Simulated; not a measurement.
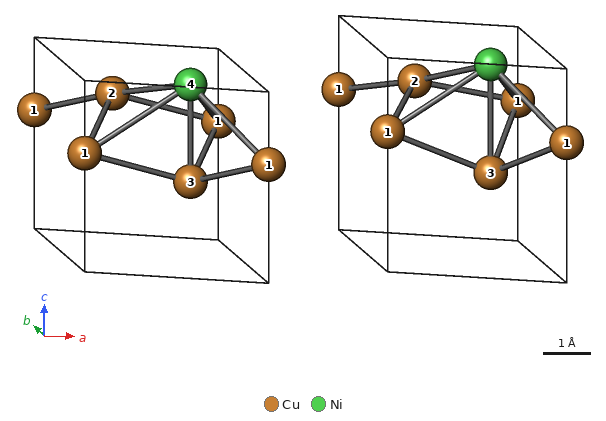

Two geometries of solid Cu3Ni (a generated structure, set up in P3m1) (coarse preliminary run), drawn at one scale. One is the start of a relaxation, the other its converged end. A ball-and-stick model of the cell of the calculation, seen slightly off an axis.

Theory: DFT PBE, scalar-relativistic, plane waves, PAW. Set-up: plane-wave cutoff 420 eV; k-point mesh 6 × 6 × 4; occupations gaussian; smearing width 0.1 eV; collinear spin; cell and atoms relaxed; force threshold 0.04 eV/Å; at most 70 steps.

Which geometry has the lower energy?

The right one is the relaxed one. Cu1 moves most relative to the cell: 0.16 Å along +c. Largest moves by element: Cu 0.16 Å, Ni 0.03 Å. The drawn cell changes as follows: a = b 4.048 → 3.940 Å (−2.7 %), c 4.193 → 4.693 Å (+11.9 %); the volume changes by +6.0 %. Near-neighbour distances that change, for instance: Cu3–Ni4 2.067 → 2.322 Å, Cu3–Ni4 (another image) 2.126 → 2.370 Å, Cu1–Cu2 2.459 → 2.347 Å, Cu1–Ni4 2.702 → 2.633 Å. Among the angles between lasting bonds that change: Cu1–Cu3–Cu1 110.6° → 103.8°, Cu1–Cu3–Ni4 71.7° → 65.3°, Cu1–Cu3–Ni4 108.3° → 114.7°. The space group stays P3m1 (No. 156). The energy falls by 0.490 eV per cell of the calculation in 6 accepted moves (8 points after the start). The largest force component goes from 0.5 to 0.019 eV/Å. The pressure goes from 5.80 to −0.02 GPa. At 2 points the geometry stayed and the basis and grid were re-selected for the new cell (energy shift of 8.5 meV per cell of the calculation at most each time). The program noted that the starting moments weren't kept. Cost: 64 s on 4 threads of Arm Neoverse V2, with other jobs on the host, peak memory 0.45 GiB.

Limits of the set-up: the k-point mesh is coarse for a cell with partly filled bands.
